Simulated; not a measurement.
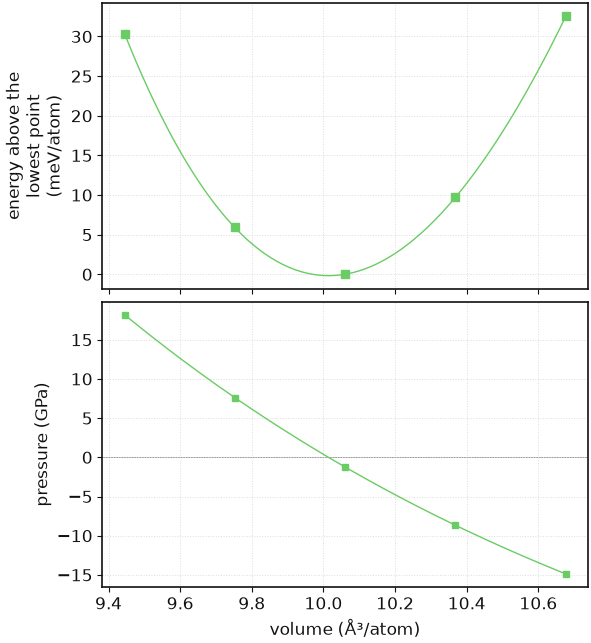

Plotted: energy above the lowest point and pressure against volume for Co, space group Fm-3m (No. 225) (one of a set of cubic test structures, which need not be the stable phase).

Calculation (development build): equation of state of a cubic crystal from periodic Kohn-Sham density functional theory without spin, third-order Birch-Murnaghan fit to the free energies; pressure corrected for the finite basis. Level: HSE06.

- structure type: fcc
- atoms in cell: 1
- space group number: 225
- lattice centring: face-centred primitive
- k mesh: 6×6×6
- occupation method: Fermi–Dirac
- occupation width: 0.1 eV
- wave cutoff: 700 eV
- datasets: hard PAW
- density tolerance: 1e-10 eV
- bands: 13
- density cutoff ratio: 4
- search for lower states: default
- exchange singularity: regularized

Question: Give the fitted equation-of-state parameters.

Answer: A third-order Birch–Murnaghan fit gives V0 = 10.01 Å³/atom, B0 = 270 GPa and B′ = 4.7.

Question: What does the pressure do across the range?

Answer: It falls from 18.2 GPa at volume 9.44 Å³/atom to −14.9 GPa at 10.68 Å³/atom, and changes sign near 10.02 Å³/atom.

Keep in mind: coarse k-mesh, values are not converged in k; cubic model structure, not the ambient form; known magnet treated without spin, far from its ground state; pseudopotentials made with PBE, not this functional.

The computed values:

```json
{"volume (Å³/atom)": "9.44", "energy above the lowest point (meV/atom)": "30.4", "pressure (GPa)": "18.2"}
{"volume (Å³/atom)": "9.75", "energy above the lowest point (meV/atom)": "5.9", "pressure (GPa)": "7.6"}
{"volume (Å³/atom)": "10.06", "energy above the lowest point (meV/atom)": "0.0", "pressure (GPa)": "-1.2"}
{"volume (Å³/atom)": "10.37", "energy above the lowest point (meV/atom)": "9.7", "pressure (GPa)": "-8.7"}
{"volume (Å³/atom)": "10.68", "energy above the lowest point (meV/atom)": "32.5", "pressure (GPa)": "-14.9"}
```
